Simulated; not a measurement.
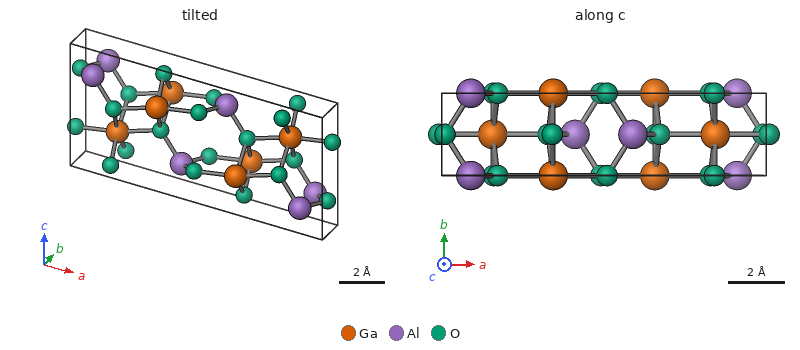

View slightly off an axis and along the c axis, drawn as a ball-and-stick model. One conventional unit cell is outlined, and atoms on its boundary appear in each equivalent place.

AlGaO₃, space group C2/m (No. 12), a = 12.097 Å, b = 2.986 Å, c = 5.701 Å, α = 90.00°, β = 103.48°, γ = 90.00°. Origin of the cell: a structure type filled with these elements by a generator (whether the compound takes this form wasn't checked). Earlier steps of the study may have refined or changed the cell and positions. It was run through an electronic-structure code as a DFT input.

This one geometry was computed with an electronic-structure code (DFT, plane waves, PAW) at five levels of theory: PBE0, PBE, r2SCAN, HSE06 and PBE with spin-orbit coupling. It was relaxed beforehand with r2SCAN.

Question: Which level gives the highest pressure at this volume, and what does that say about its equilibrium volume?

Answer: Highest: PBE (7.5 GPa) and PBE with spin-orbit coupling (7.5 GPa), which points to the largest equilibrium volume. Lowest, with the smallest volume: PBE0 (-0.3 GPa), r2SCAN (0.0 GPa) and HSE06 (-0.2 GPa). Levels within 0.5 GPa of each other can't be told apart.

Question: How does the band gap change with the level of theory?

Answer: PBE: a gap of 3.50 eV, indirect; PBE with spin-orbit coupling: a gap of 3.50 eV, indirect; r2SCAN: a gap of 4.22 eV, indirect; HSE06: a gap of 5.33 eV, indirect; PBE0: a gap of 6.06 eV, indirect.

Question: Collect the results in a table.

Answer:
| level | cutoff (eV) | k-mesh of the run's cell | gap (eV) | pressure (GPa) |
| --- | --- | --- | --- | --- |
| PBE0 | 420 | 6×6×4 | 6.06 | -0.3 |
| PBE | 420 | 8×8×6 | 3.50 | 7.5 |
| r2SCAN | 500 | 8×8×6 | 4.22 | 0.0 |
| HSE06 | 420 | 6×6×4 | 5.33 | -0.2 |
| PBE with spin-orbit coupling | 420 | 8×8×6 | 3.50 | 7.5 |

Gaps are taken on the k-mesh or band path of each run.

Run times: 5 timed runs behind this (inputs of 10 atoms) took 13 s to 3.7 min of wall time each (median 31 s), on 2 threads of AMD EPYC 7R13 (Zen 3), plus one NVIDIA H100 GPU for 3 of the runs. For example: PBE band structure, 13 s on 2 threads; r2SCAN single point, 25 s on 2 threads; PBE0 single point, 2.5 min on one NVIDIA H100 GPU, with 2 threads; HSE06 single point, 3.7 min on one NVIDIA H100 GPU, with 2 threads. Each time covers all that its run computed. The hosts were shared with other jobs. The program was a development build.
